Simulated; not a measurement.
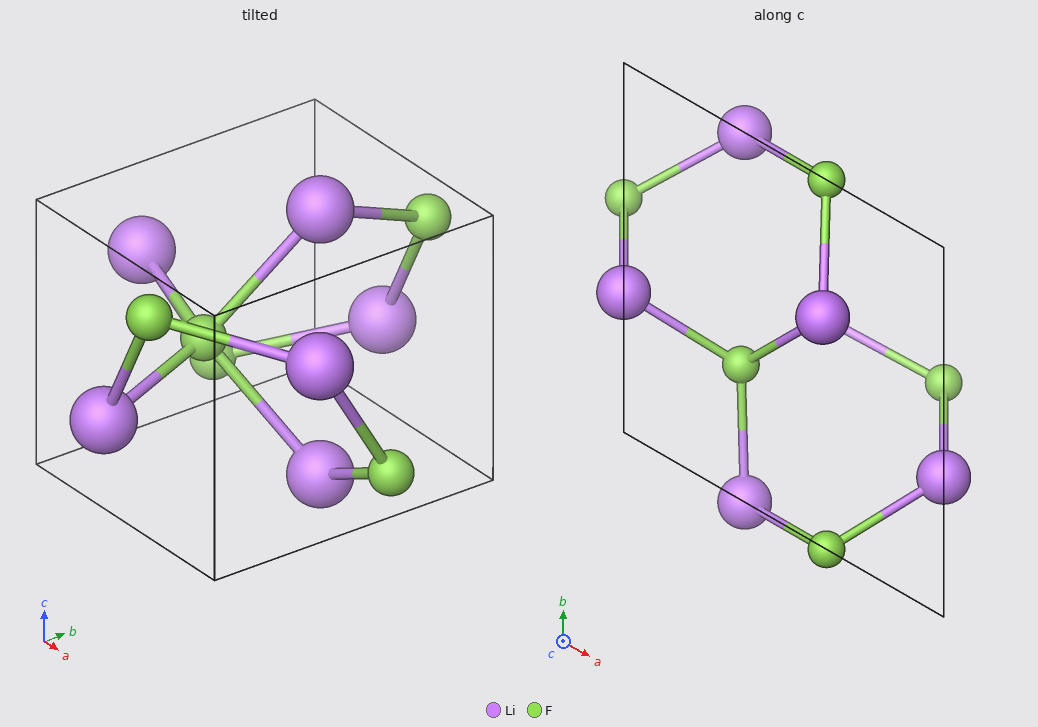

The structure above is drawn in ball-and-stick style and viewed slightly off an axis and along the c axis. Atoms at the boundary of the conventional unit cell (the box) are drawn once for each face, edge or corner they touch.

LiF, space group P3_121 (No. 152), a = 4.895 Å, b = 4.895 Å, c = 2.927 Å, α = 90.00°, β = 90.00°, γ = 120.00°. The structure comes from a structure type filled with these elements by a generator (whether the compound takes this form wasn't checked). Earlier steps of the study may have refined or changed the cell and positions. It was run through an electronic-structure code as a DFT input.

This one geometry was computed with an electronic-structure code (DFT, plane waves, PAW) at three levels of theory: PBE, PBEsol and r2SCAN.

Q: Which level gives the highest pressure at this volume, and what does that say about its equilibrium volume?

A: Highest: PBE (0.0 GPa), which points to the largest equilibrium volume. Lowest, with the smallest volume: r2SCAN (-2.7 GPa). Levels within 0.5 GPa of each other can't be told apart.

Q: How does the band gap change with the level of theory?

A: PBEsol: a gap of 7.42 eV, direct; PBE: a gap of 7.57 eV, direct; r2SCAN: a gap of 8.31 eV, direct.

Q: Collect the results in a table.

A:
| level | cutoff (eV) | k-mesh of the run's cell | gap (eV) | pressure (GPa) |
| --- | --- | --- | --- | --- |
| PBE | 420 | 6×6×8 | 7.57 | 0.0 |
| PBEsol | 420 | 6×6×8 | 7.42 | -1.9 |
| r2SCAN | 500 | 6×6×8 | 8.31 | -2.7 |

Gaps are taken on the k-mesh, the band path or extra points of each run.

Wall time of the runs with 6 atoms in the input: PBEsol single point, 63 s; PBE single point, 63 s; r2SCAN single point, 85 s. They ran on one thread of Arm Neoverse V2. Launch command: `dft run input.yaml --threads 1 --pin off --max-ram 2560MiB --backend cpu --events-out ev --progress --plain --runs-dir out`. This isn't a like-for-like benchmark. The hosts were shared with other jobs. The program was a development build.
